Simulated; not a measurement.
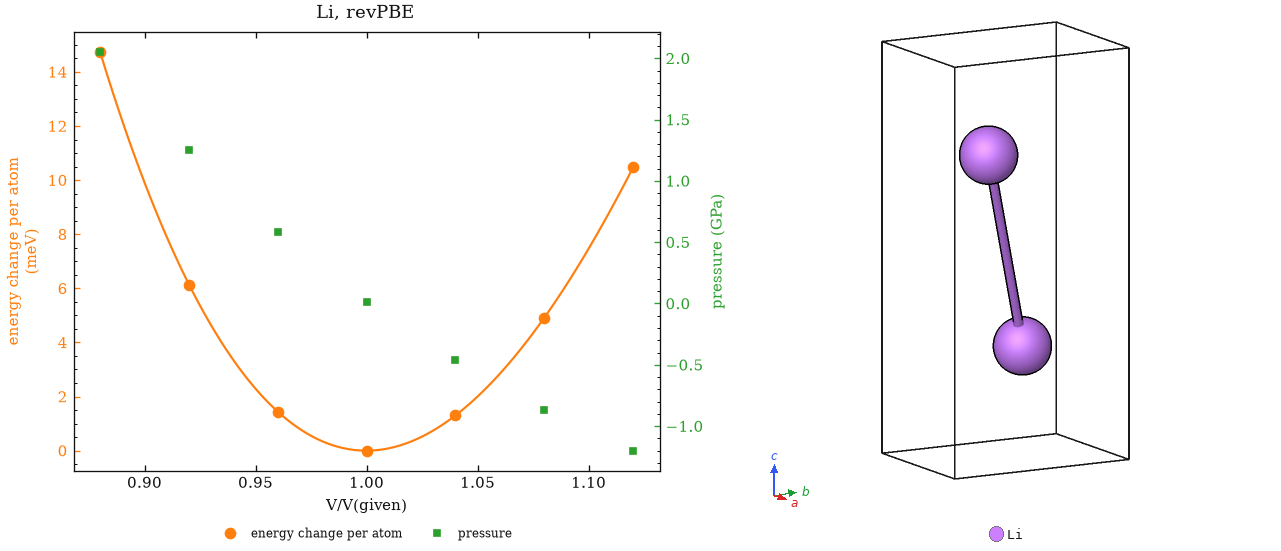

The plot gives the computed energy change per atom and pressure against V/V(given) for Li, space group P6_3/mmc (No. 194). The conventional cell is drawn beside the plot.

Cell as given: a = 3.105 Å, b = 3.105 Å, c = 5.065 Å, α = 90.00°, β = 90.00°, γ = 120.00°; 2 atoms.

Computed with an electronic-structure code: plane-wave DFT, scalar-relativistic PAW made under PBE with cores redone for the functional, no dispersion; the given relaxed cell is scaled uniformly, energy at zero smearing counts from the unscaled cell, pressure at the given Fermi-Dirac smearing is positive in compression. Level: revPBE, no spin polarisation.

wave cutoff 420 eV; smearing width 0.1 eV; k mesh 13×13×7.

V(given) is 21.14 Å³/atom.

**What equilibrium volume and bulk modulus follow from the curve?**

A third-order Birch–Murnaghan fit gives V0 = 21.14 Å³/atom, B0 = 13 GPa and B′ = 3.3.

**How does the pressure vary with V/V(given)?**

It falls from 2.05 GPa at V/V(given) 0.88 to −1.20 GPa at 1.12, and changes sign near 1.00.

The computed values:

| V/V(given) | energy change per atom (meV) | pressure (GPa) |
| --- | --- | --- |
| 0.88 | 14.73 | 2.05 |
| 0.92 | 6.14 | 1.25 |
| 0.96 | 1.44 | 0.58 |
| 1.00 | 0.00 | 0.01 |
| 1.04 | 1.30 | −0.46 |
| 1.08 | 4.91 | −0.87 |
| 1.12 | 10.47 | −1.20 |

Timing: 7 timed runs behind this (revPBE equation of state; inputs of 2 atoms) took 0.76 to 1.4 s of wall time each (median 0.97 s), on 2 threads (processor not recorded). The program was a development build.
